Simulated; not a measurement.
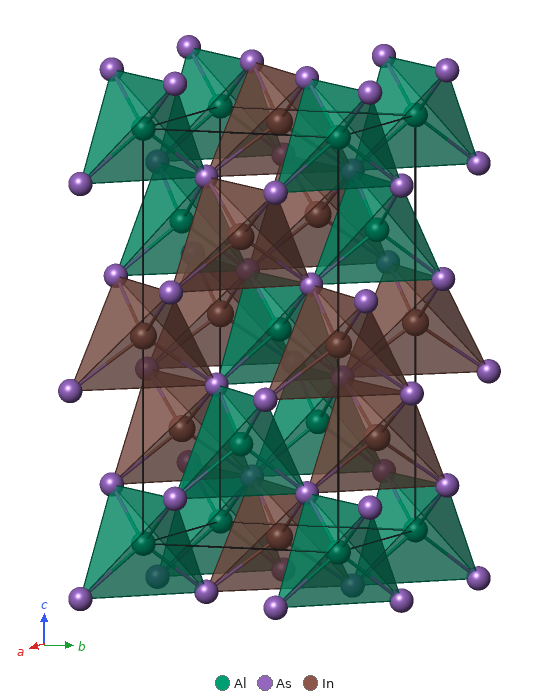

Crystal structure, polyhedral style, seen slightly off an axis. Atoms at the boundary of the conventional unit cell (the box) are drawn once for each face, edge or corner they touch. Some atoms of the next cells are drawn as well.

AlInAs₂, space group I-42d (No. 122), a = 5.89 Å, b = 5.89 Å, c = 11.73 Å, α = 90.00°, β = 90.00°, γ = 90.00°.

The numbers come from DFT, HSE06, plane waves, PAW, using E_cut = 420 eV, k-points about 0.38 Å⁻¹ apart, no spin polarisation.

### Does it come out as a metal, or with a gap?

A semiconductor at this level, with a gap of 1.57 eV, direct.

### What is the pressure at this volume?

The computed pressure is 0.0 GPa, close to zero.

Source of the structure: a structure type filled with these elements by a generator (whether the compound takes this form wasn't checked). Earlier steps of the study may have refined or changed the cell and positions. It was run through an electronic-structure code as a DFT input.

Time and hardware: the HSE06 single point behind this (8 atoms in its input) took 2.1 min on one NVIDIA H100 GPU, with 2 threads of AMD EPYC 7R13 (Zen 3). The host was shared, so the time is rough. The program was a development build.
